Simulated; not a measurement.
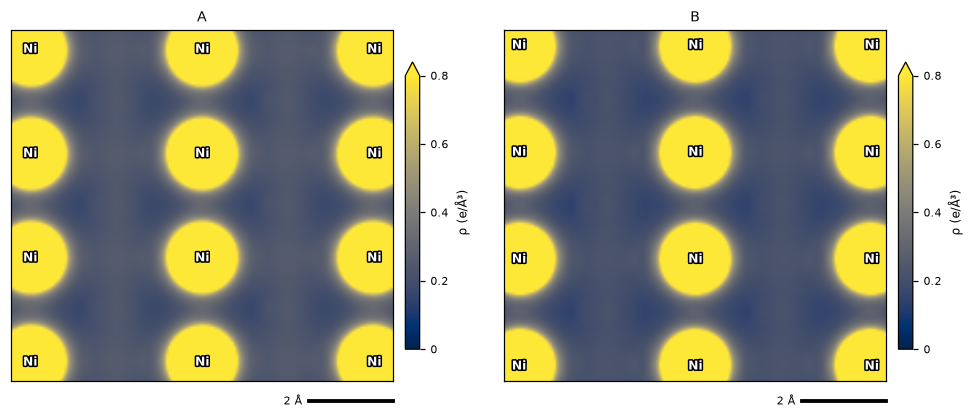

Ni. The valence electron density of two cells that differ in size, on the (100) plane of each (indices in the axes of the calculation cell), at one length scale and on one colour scale; one has 11.9 and the other 12.8 Å³ an atom.

Computed with an electronic-structure code, DFT, RPBE, plane waves (420 eV) with PAW, scalar-relativistic.

Core electrons are frozen (PAW), and the valence fields are smoothed inside the atomic spheres.

The larger cell:

```
Ni
1.0
     4.18462    0.00000    0.00000
    -2.09231    3.62399    0.00000
     0.00000    0.00000    2.53728
Ni
3
Direct
  0.00000 0.00000 0.00000
  0.33333 0.66667 0.50000
  0.66667 0.33333 0.50000
```

The smaller cell: a = 4.083 Å, b = 4.083 Å, c = 2.475 Å, α = 90.00°, β = 90.00°, γ = 120.00°.

Which is the denser cell? Describe the effect of the change.

Panel A is the smaller cell, by 7 % in volume. From the larger cell to the smaller, one Ni–Ni contact goes from 2.54 to 2.48 Å, and the density at its midpoint from 0.29 to 0.32 e/Å³; the pressure goes from −15 to −6 GPa.

Cost: of two timed runs behind this (RPBE equation of state; inputs of 3 atoms), the shorter took 11 s of wall time and the longer 12 s, on 2 threads of Intel Xeon 6975P-C (Granite Rapids). The hosts were shared, so the times are rough. The program was a development build.
